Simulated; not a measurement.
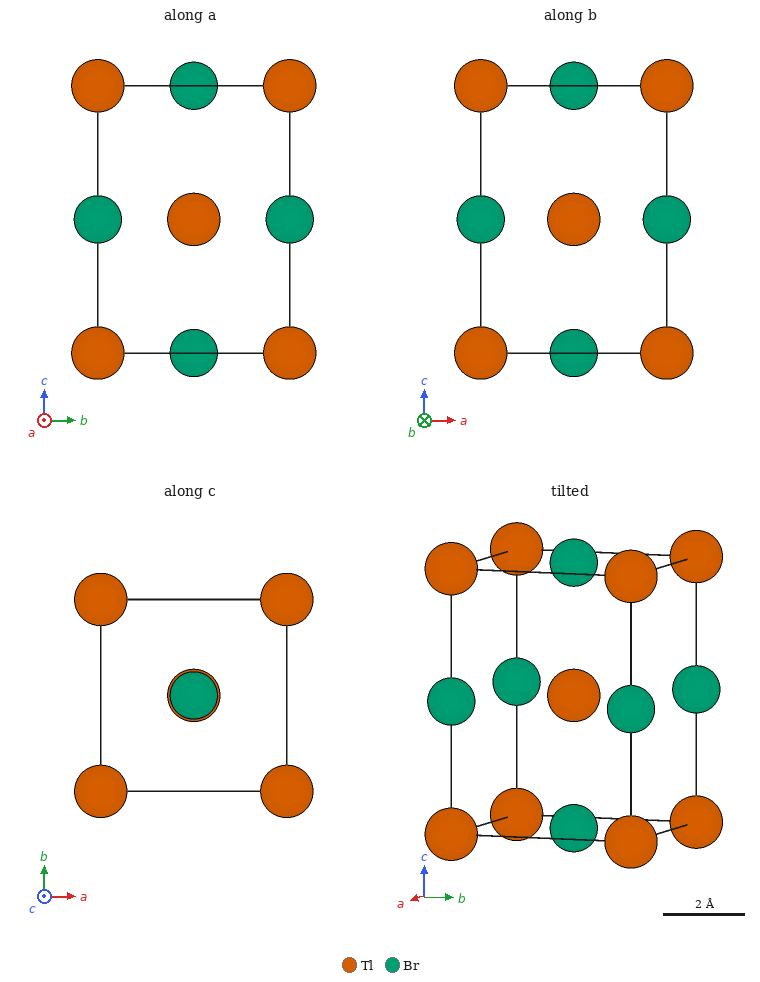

A spheres-only rendering, viewed along the a axis, along the b axis, along the c axis and slightly off an axis. Thin lines show the conventional unit cell, with boundary atoms drawn in all their periodic places.

Lattice parameters: a = 4.651 Å, b = 4.797 Å, c = 6.681 Å, α = 90.00°, β = 90.00°, γ = 90.00°. Put a along x and b in the xy plane.

> Record the structure as a POSCAR file.

```
Tl Br
1.0
     4.651    0.000    0.000
     0.000    4.797    0.000
     0.000    0.000    6.681
Tl Br
2 2
Direct
  0.0000 0.0000 0.0000
  0.5000 0.5000 0.5000
  0.5000 0.5000 0.0000
  0.0000 0.0000 0.5000
```

The cell started as a structure type filled with these elements by a generator (whether the compound takes this form wasn't checked). The cell was then strained or its atoms displaced on purpose. A calculation with the program used it as input.

Run time: the r2SCAN single point behind this (2 atoms in its input) took 3 s of wall time on 4 threads (processor not recorded). The program was a development build.
